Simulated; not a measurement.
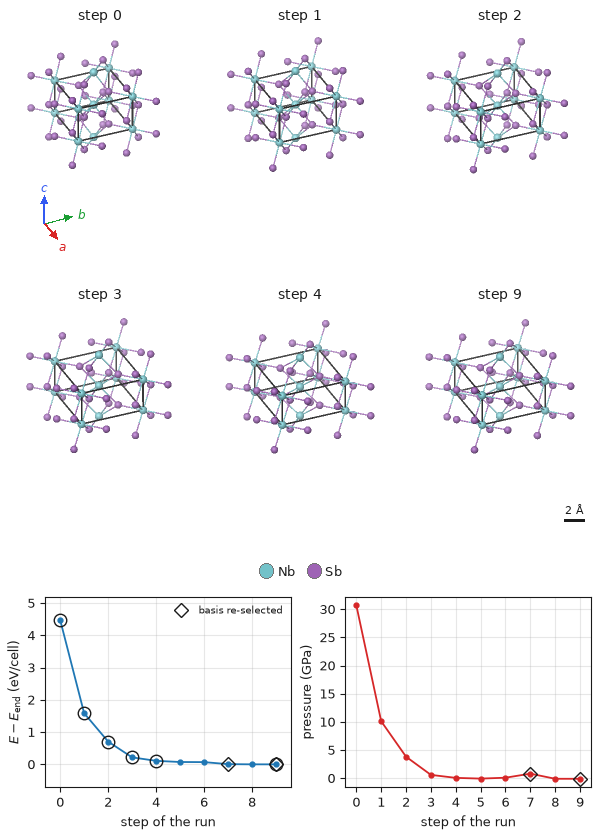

Frames of a relaxation of solid NbSb₂ (built on the rutile_136 type) (coarse preliminary run), marked on the history of the run. Style: ball-and-stick. Shown: the cell of the calculation, from a free direction.

Case: rutile type (P4_2/mnm, No. 136).

Method: DFT PBE, scalar-relativistic, plane waves, PAW.

The input:
```yaml
crystal:
  lattice:
    - [5.9807167765, 0.0, 0.0]
    - [0.0, 5.9807167765, 0.0]
    - [0.0, 0.0, 3.8521856642]
  atoms:
    - { symbol: Nb, position: [0.0, 0.0, 0.0] }
    - { symbol: Nb, position: [0.5, 0.5, 0.5] }
    - { symbol: Sb, position: [0.306, 0.306, 0.0] }
    - { symbol: Sb, position: [0.194, 0.806, 0.5] }
    - { symbol: Sb, position: [0.694, 0.694, 0.0] }
    - { symbol: Sb, position: [0.806, 0.194, 0.5] }
basis:
  ecutwfc: 420
kpoints:
  mp_grid: { grid: [4, 4, 4] }
hamiltonian:
  xc: pbe
scf:
  occupations: { method: gaussian, width: 0.1 }
  lower_state_search: "off"
output:
  forces: true
  stress: true
  eigenvalues: true
relax:
  adjacent_minimum: "off"
  f_tol: 0.04
  max_steps: 70
  cell: { stress_tol: 0.4 }
```

Launched with:
```bash
dft run input.yaml --threads 1 --pin off --max-ram 2560MiB --backend cpu --events-out ev --progress --plain --runs-dir out
```

What happens along the run?

Answer. The largest moves relative to the cell, 0.22 Å, are those of Sb3, Sb4, Sb5 and Sb6. Sb5 goes along [1 1 0]. Nb stays in place. The drawn cell changes as follows: a = b 5.981 → 6.955 Å (+16.3 %), c 3.852 → 3.520 Å (−8.6 %); the volume changes by +23.6 %. Near-neighbour distances that change, for instance: Nb1–Sb4 2.530 → 2.764 Å, Nb1–Sb3 2.588 → 2.787 Å. Among the angles between lasting bonds that change: Nb2–Sb3–Nb2 99.1° → 79.1°, Sb4–Nb1–Sb6 80.9° → 100.9°, Sb4–Nb1–Sb4 99.1° → 79.1°. The space group stays P4_2/mnm (No. 136). The energy falls by 4.479 eV per cell of the calculation in 7 accepted moves (9 points after the start). The largest force component goes from 2 to 0.0099 eV/Å. The pressure goes from 30.68 to −0.11 GPa. At 2 points the geometry stayed and the basis and grid were re-selected for the new cell (energy shift of 62.9 meV per cell of the calculation at most each time). Energy changes below include the shifts from bases selected anew. From step 0 to 1: Sb atoms move most (0.11 Å), volume +13.8 %, energy −2.893 eV per cell of the calculation. From step 1 to 2: Sb atoms move most (0.08 Å), volume +5.1 %, energy −0.880 eV per cell of the calculation. From step 2 to 3: Sb atoms move most (0.04 Å), volume +2.0 %, energy −0.489 eV per cell of the calculation. From step 3 to 4: volume −0.3 %, energy −0.108 eV per cell of the calculation. From step 4 to 9: Sb atoms move most (0.02 Å), volume +1.6 %, energy −0.109 eV per cell of the calculation.

```
step  E − E(0), meV/atom  largest force component, eV/Å  pressure, GPa  volume, Å³/atom                      note
   0                0.00                         1.9699          30.68           22.965                          
   1             -482.09                         0.0791          10.11           26.123                          
   2             -628.75                         0.2732           3.82           27.450                          
   3             -710.32                         0.4066           0.59           28.009                          
   4             -728.26                         0.0981           0.06           27.931                          
   5             -734.33                         0.0826          -0.07           28.171                          
   6             -734.89                         0.0012           0.09           28.060                          
   7             -745.37                         0.0031           0.81           28.060  same geometry, new basis
   8             -746.38                         0.0099          -0.10           28.375                          
   9             -746.44                         0.0099          -0.11           28.375  same geometry, new basis
```

Limits of the set-up: the k-point mesh may be coarse for a cell with partly filled bands.

Run time: the PBE cell relaxation behind this (6 atoms in its input) took 88 s of wall time on one thread of Intel Xeon Platinum 8488C (Sapphire Rapids), with a peak memory of 0.52 GiB. The host was shared, so the time is rough. The program was a development build.
